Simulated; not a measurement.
# Geometry relaxation of SnS

- system: SnS (2 atoms in the cell)
- method: DFT, PBE, all-electron LAPW, scalar-relativistic, no spin polarisation

It belongs to a series of runs on one base structure; here: zincblende relaxed under pressure, LAPW. Figures and captions count atoms from 1; the log counts them from 0 in places.

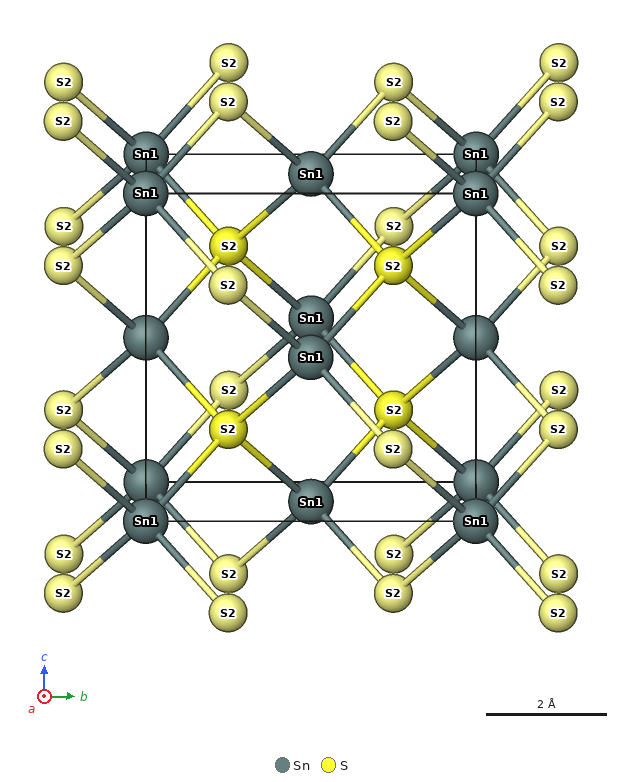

**Figure 1.** The input geometry (ball-and-stick view of the cell 4 times as large as that of the calculation, set on its symmetry axes, seen at an oblique angle; neighbours outside the cell are drawn fainter; atoms are numbered from 1 in the order of the input).

**Input file**
```yaml
crystal:
  lattice:
    - [0.0, 2.7620210667, 2.7620210667]
    - [2.7620210667, 0.0, 2.7620210667]
    - [2.7620210667, 2.7620210667, 0.0]
  atoms:
    - { symbol: Sn, position: [0.0, 0.0, 0.0] }
    - { symbol: S, position: [0.25, 0.25, 0.25] }
kpoints:
  mp_grid: { grid: [13, 13, 13] }
scf:
  occupations: { method: fermi_dirac, width: 0.08 }
hamiltonian:
  xc: pbe
  pseudopotentials: { kind: all_electron, lapw: { basis_error: 0.0005 } }
output:
  forces: true
  stress: true
  eigenvalues: true
relax:
  f_tol: 0.005
  max_steps: 12
  cell: { p_target: 39.0, stress_tol: 0.03 }
```

Launched with:
```bash
dft run input.yaml --threads 1 --pin off --max-ram 3584MiB --backend cpu --events-out ev --progress --plain --runs-dir out
```

**What the program printed**
```
The last accepted step is kept in [file] (removed where the run ends without a failure and the disk answers)
LAPW: plane waves up to 9.274 Å⁻¹, error target 5.0e-4 eV per atom; small_component_spin mean_spin; S in spheres of 1.016 Å, 14 of its electrons in bands, Dirac shells []; Sn in spheres of 1.304 Å, 22 of its electrons in bands, Dirac shells [] (how accurate: hamiltonian.pseudopotentials.lapw.basis_error, Limitations)
Engine: dft, x86_64-unknown-linux-gnu
Pseudopotentials: kind: all_electron
Pseudopotential: Sn, LAPW, valence charge 22, lapw/all_electron/scalar/gaussian/Sn, Koelling and Harmon's equation, gaussian nucleus
Pseudopotential: S, LAPW, valence charge 14, lapw/all_electron/scalar/gaussian/S, Koelling and Harmon's equation, gaussian nucleus
Functional definition: PBE
  parameter kappa = 0.804
  parameter beta = 0.06672455060314922
  exchange = pbe_x(kappa = kappa, mu = beta*pi^2/3)
  correlation = pbe_c(beta = beta)
Crystal: 2 atoms, lattice volume = 42.142 Å³
Basis set: ecut = 327.65890860481625 eV, 537 PW (Γ), exchange–correlation at level 2
Bands: 22, of which v1, the nominal top of the filled ones, is band 18 counted from 1 (17 counted from 0)
Symmetry: 24 space group operations
Space group: F-43m (ITA 216), of the structure as read, at distance tolerance 3.5e-5 Å
k-points: 84 of 2197 (time reversal used)
Non-local potential: Sn, projectors of the file, none
Non-local potential: S, projectors of the file, none
Initial density: superposition of atomic densities (chi_scale 0.1, normalization cell, long waves kept (reshape's long-wave potential 0.00 eV rms))
Initial wavefunctions: plane waves of lowest kinetic energy (no species holds an atomic orbital)
Functional: x = pbe(κ = 0.804, μ = 0.2195149727645171), c = pbe(β = 0.06672455060314922)
iter 1 solved again at ethr=2.16e-3 eV; its pass at ethr=1.00e-1 eV (dr2=7.79e-1 eV) is discarded
SCF iter   1: F=—  HF=-178950.446778 eV  |F-HF|=—  |Δ(HF+E_count)|=         —  Δρ=3.21e-2  dr2=7.80e-1  ethr=2.16e-3  ⟨swp⟩=2.0  Hψ=12720  notcnv=0
preconditioner: auto → LDOS  [metal: Δε(μ)=0.012 eV  Ē_g=18.349 eV  σ=0.080 eV  W_gap=0.04  n_scr=14 (ndim 8)  ℏωp=25.6 eV  f_vac=0.014  D(μ)=1.02/eV (n_scr^D=8)  β→1.0]
iter 2 solved again at ethr=6.59e-5 eV; its pass at ethr=2.16e-3 eV (dr2=2.37e-2 eV) is discarded
SCF iter   2: F=—  HF=-178950.182161 eV  |F-HF|=—  |Δ(HF+E_count)|=   2.65e-1  Δρ=6.57e-3  dr2=2.35e-2  ethr=6.59e-5  ⟨swp⟩=2.0  Hψ=9423  notcnv=0
SCF iter   3: F=—  HF=-178950.183374 eV  |F-HF|=—  |Δ(HF+E_count)|=         —  Δρ=7.20e-4  dr2=3.22e-4  ethr=6.53e-5  ⟨swp⟩=2.0  Hψ=5324  notcnv=0
the basis was enlarged: its passes take 48.2 KiB over the memory plan, 1 of 1 planned eigensolver slots
SCF iter   4: F=—  HF=-178950.183030 eV  |F-HF|=—  |Δ(HF+E_count)|=   3.44e-4  Δρ=2.10e-4  dr2=1.59e-5  ethr=8.94e-7  ⟨swp⟩=3.0  Hψ=5783  notcnv=0
SCF iter   5: F=—  HF=-178950.182759 eV  |F-HF|=—  |Δ(HF+E_count)|=   2.71e-4  Δρ=9.95e-5  dr2=3.62e-6  ethr=4.41e-8  ⟨swp⟩=3.0  Hψ=5597  notcnv=0
SCF iter   6: F=—  HF=-178950.182752 eV  |F-HF|=—  |Δ(HF+E_count)|=   6.93e-6  Δρ=2.62e-5  dr2=3.32e-7  ethr=1.01e-8  ⟨swp⟩=3.0  Hψ=5236  notcnv=0
SCF iter   7: F=-178950.182752 eV  HF=-178950.182752 eV  |F-HF|=2.85e-9  |Δ(HF+E_count)|=   1.87e-7  Δρ=4.78e-6  dr2=1.46e-8  ethr=9.23e-10  ⟨swp⟩=3.0  Hψ=5309  notcnv=0
SCF 1 converged in 7 iterations: F = -178950.182752 eV  dr2 = 1.46e-8
relax step   1: F+E_penalty+E_count = -178950.18275171 eV  Δ(F+E_penalty+E_count) = +0.000e0 eV  max|allowed force component| = 2.313e-17 eV/Å  Δτ_max = 0.0000 Å  P = +38.973 GPa  Ω = 42.142 Å³  (7 SCF iters, accepted)
Initial density: handed on by an earlier stage of this run
Initial wavefunctions: those handed on with the density
iter 1 solved again at ethr=4.04e-11 eV; its pass at ethr=1.00e-1 eV (dr2=1.46e-8 eV) is discarded
SCF iter   1: F=—  HF=-178950.182752 eV  |F-HF|=—  |Δ(HF+E_count)|=         —  Δρ=4.76e-6  dr2=1.45e-8  ethr=4.04e-11  ⟨swp⟩=5.2  Hψ=9320  notcnv=0
preconditioner: auto → LDOS  [metal: Δε(μ)=0.006 eV  Ē_g=18.511 eV  σ=0.080 eV  W_gap=0.02  n_scr=14 (ndim 8)  ℏωp=25.6 eV  f_vac=0.029  D(μ)=1.10/eV (n_scr^D=8)  β→1.0]
SCF iter   2: F=-178950.182752 eV  HF=-178950.182752 eV  |F-HF|=2.65e-9  |Δ(HF+E_count)|=   2.87e-8  Δρ=1.57e-6  dr2=1.78e-9  ethr=4.04e-11  ⟨swp⟩=3.0  Hψ=5188  notcnv=0
SCF 2 converged in 2 iterations: F = -178950.182752 eV  dr2 = 1.78e-9
relax step   2: F+E_penalty+E_count = -178950.18275171 eV  Δ(F+E_penalty+E_count) = +4.948e-10 eV  max|allowed force component| = 2.573e-17 eV/Å  Δτ_max = 0.0000 Å  P = +38.973 GPa  Ω = 42.142 Å³  stress off target by 2.70e-2 GPa  SCF on the basis re-selected at this cell (its energy is not comparable with the rows above)  (2 SCF iters)
```

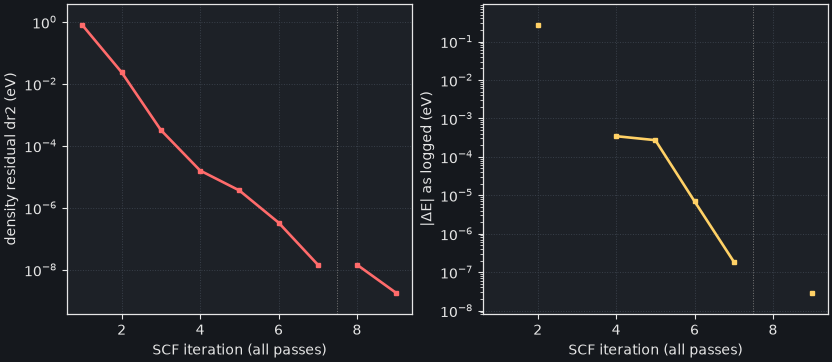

**Figure 2.** Convergence of the self-consistent field: density residual dr2 and size of the energy change against the SCF iteration. The dotted lines part the SCF passes of the relaxation: geometry steps, rejected trials and re-solves on a re-selected basis. The passes take 7 and 2 iterations.

```
basis re-selected at this cell: Δ(F+E_penalty+E_count) = +4.948e-10 eV, ΔP = +0.000 GPa vs the last step (what re-selecting the basis moved, after the strain that the cell walked since its last selection, with what the two solves' SCF thresholds leave and, on support functions, any second-order correction that the steps lacked; it is no measure of the basis error at this ecutwfc). This SCF's stress stands 2.70e-2 GPa from its target on what of the cell is left free (relax.cell.stress_tol is 3.00e-2 GPa) and its largest allowed force component is 2.57e-17 eV/Å (relax.f_tol is 5.00e-3 eV/Å): within both
SCF converged after 2 iterations
Free energy (F): -178950.182752 eV
Harris-Foulkes:  -178950.182752 eV  (|F-HF|=2.65e-9)
Internal energy: -178950.160186 eV  (E = F + TS)
E sigma→0 (E₀):  -178950.171469 eV
Entropy (-TS):   -0.022566 eV (-11.283 meV/atom)
Fermi energy:    13.856894 eV
--- Per-component energies (eV) ---
  E_band       = -1906.059532
  E_kinetic    = 187721.654978
  E_xc         = -5200.058390
  E_electrostatic = -361471.756774  (all electrons and nuclei)
  E_smearing   = -0.022566  (= −TS)
  E_closure    = 0.000000  (closes the sum)
  E_atoms      = -178944.192787  (free atoms, spherical and without spin; not in F)
  Σ components = -178950.182752   (vs F -178950.182752, Δ=0.00e0)
  Basis errors (estimates in eV, not in F): energy 2.3e-4 per atom: plane waves 2.0e-4 (1.2e-4 summed), levels above the bands 9.3e-37, relativity 2.2e-8, radial functions 2.2e-5, core shells 3.7e-7; eigenvalues (radial functions only) 2.0e-7; not estimated: angular momenta, meshes, grids; target (lapw.basis_error) 5.0e-4; muffin-tin radii S 1.016 Å, Sn 1.304 Å
--- Forces (eV/Å), atoms counted from 1 ---
  atom   1  Sn    -0.00000000    -0.00000000     0.00000000
  atom   2  S     -0.00000000     0.00000000     0.00000000
  max |Σ_I F_I| component: 2.96e-16 eV/Å
--- Stress (GPa, compression-positive) ---
       38.973016      -0.000000       0.000000
       -0.000000      38.973016       0.000000
        0.000000       0.000000      38.973016
  P = ⅓ Tr σ = 38.9730 GPa (389.730 kbar)
--- Band table (eV; the first three rows and the last of 84) ---
  k-point 0: bands = ["-193.4731", "-138.2388", "-138.2388", "-138.2388", "-116.4529", "-72.2579", "-72.2579", "-72.2579", "-8.6915", "-8.6915", "-8.6915", "-8.5607", "-8.5607", "-3.2609", "9.5398", "9.5398", "9.5398", "10.2528", "15.0932", "15.0932", "15.0932", "20.4529"]
  k-point 1: bands = ["-193.4731", "-138.2388", "-138.2388", "-138.2388", "-116.4529", "-72.2579", "-72.2579", "-72.2579", "-8.6951", "-8.6892", "-8.6892", "-8.5607", "-8.5607", "-3.1961", "8.6707", "9.4754", "9.4754", "10.9622", "15.0608", "15.2019", "15.2019", "20.8243"]
  k-point 2: bands = ["-193.4731", "-138.2388", "-138.2388", "-138.2388", "-116.4529", "-72.2579", "-72.2579", "-72.2579", "-8.7050", "-8.6832", "-8.6832", "-8.5603", "-8.5603", "-3.0067", "7.4705", "9.3087", "9.3087", "11.6311", "15.1683", "15.4691", "15.4691", "20.3635"]
  k-point 83: bands = ["-193.4731", "-138.2388", "-138.2388", "-138.2388", "-116.4529", "-72.2581", "-72.2580", "-72.2580", "-8.7798", "-8.6472", "-8.6176", "-8.5750", "-8.5480", "-1.1069", "3.8921", "6.6740", "7.0584", "14.6234", "14.9244", "16.4470", "17.8854", "20.7335"]
--- Relaxed structure (1 steps of the walk, 1 accepted, 1 SCFs on fresh bases) ---
  F+E_penalty+E_count = -178950.18275171 eV   max|allowed force component| = 2.573e-17 eV/Å   (the final SCF, on the basis selected at the relaxed cell)
  cell:  # Å, volume = 42.1416 Å³
    - [0.0, 2.7620210667, 2.7620210667]
    - [2.7620210667, 0.0, 2.7620210667]
    - [2.7620210667, 2.7620210667, 0.0]
  atoms:
    - { symbol: Sn, position: [0.0, 0.0, 0.0] }
    - { symbol: S, position: [0.25, 0.25, 0.25] }
```

**Trajectory as extended XYZ (Å, eV, eV/Å), 2 frames, from step=1 to step=2**
```
2
Lattice="0.0000 2.7620 2.7620 2.7620 0.0000 2.7620 2.7620 2.7620 0.0000" Properties=species:S:1:pos:R:3:forces:R:3 step=1 energy=-178950.18275 pressure_GPa=38.97
Sn    0.0000    0.0000    0.0000    0.0000   0.0000   0.0000
S     1.3810    1.3810    1.3810    0.0000   0.0000   0.0000
2
Lattice="0.0000 2.7620 2.7620 2.7620 0.0000 2.7620 2.7620 2.7620 0.0000" Properties=species:S:1:pos:R:3:forces:R:3 step=2 energy=-178950.18275 pressure_GPa=38.97
Sn    0.0000    0.0000    0.0000    0.0000   0.0000   0.0000
S     1.3810    1.3810    1.3810    0.0000   0.0000   0.0000
```

**Summary**

- outcome: converged
- space group (tolerance 0.01 Å): F-43m (216)
- electrons in bands (core shells apart): 36
- free energy: −178950.1828 eV
- Fermi energy: 13.857 eV
- pressure: 38.97 GPa
- final volume: 42.14 Å³
- largest force (length of the vector) at the end: under 0.001 eV/Å
- final cell: a = 3.906 Å, b = 3.906 Å, c = 3.906 Å, α = 60.00°, β = 60.00°, γ = 60.00°
- hardware: 1 thread of Intel Xeon (Granite Rapids), 64 GiB of memory available, shared host
- wall time: 25 s
- peak memory: 0.48 GiB

**Notes**

The cell was relaxed to the target pressure of the input; what is minimised is then the enthalpy E + pV.
